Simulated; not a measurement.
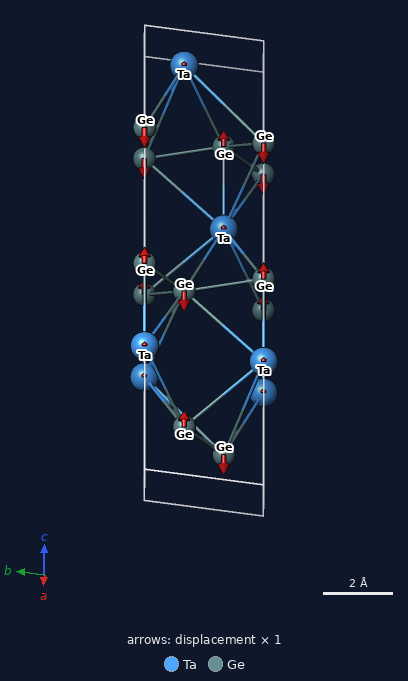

A relaxation of a crystal of TaGe$_{2}$ (a generated structure, set up in R3m) (coarse preliminary run). The starting structure is drawn; red arrows show the displacements (the part carried along by the change of the cell is left out), at their true length.

The picture is a ball-and-stick view of the conventional cell (3 times the calculation's cell), seen from a free direction. Lengths and directions refer to the drawn axes.

Theory: DFT PBE, scalar-relativistic, plane waves, PAW. Settings: plane-wave cutoff 420 eV; k-point mesh 6 × 6 × 6; occupations gaussian; smearing width 0.1 eV; no spin polarisation; cell and atoms relaxed; force threshold 0.04 eV/Å; at most 70 steps.

Atoms of which element are displaced furthest, and by how much?

Answer. Germanium: up to 0.64 Å, against 0.13 Å for tantalum.

Describe the change and its energy.

Answer. The energy falls by 2.296 eV per cell of the calculation in 10 accepted moves (12 points after the start). The largest force component goes from 3.3 to 0.0064 eV/Å. Pressure: −2.62 GPa at the start and 0.04 GPa at the end. The line search rejected the trial step at point 9 of the run, counted from 0. The SCF was repeated once at an unchanged geometry on a basis and grid sized afresh for the cell, which shifted the energy by 1.9 meV per cell of the calculation at most. The largest move relative to the cell is that of a Ge atom, 0.64 Å along −c. By element the largest moves are Ge 0.64 Å, Ta 0.13 Å. The drawn cell changes as follows: a = b 4.047 → 3.556 Å (−12.1 %), c 13.404 → 15.059 Å (+12.3 %); the volume changes by −13.2 %. Among the contacts that change: Ge–Ta 2.490 → 3.177 Å, Ge–Ta 3.309 → 3.980 Å, Ge–Ta 3.158 → 2.609 Å, Ge–Ta 3.061 → 2.759 Å. Bond angles that change, for instance: Ge–Ge–Ge 117.6° → 87.0°, Ta–Ge–Ge 118.0° → 133.4°, Ta–Ge–Ta 79.7° → 85.9°. The space group stays R3m (No. 160). Cost: 68 s on 1 thread of Intel(R) Xeon(R) Platinum 8259CL CPU @ 2.50GHz (Skylake/Cascade Lake), on a shared host, peak memory 0.48 GiB.
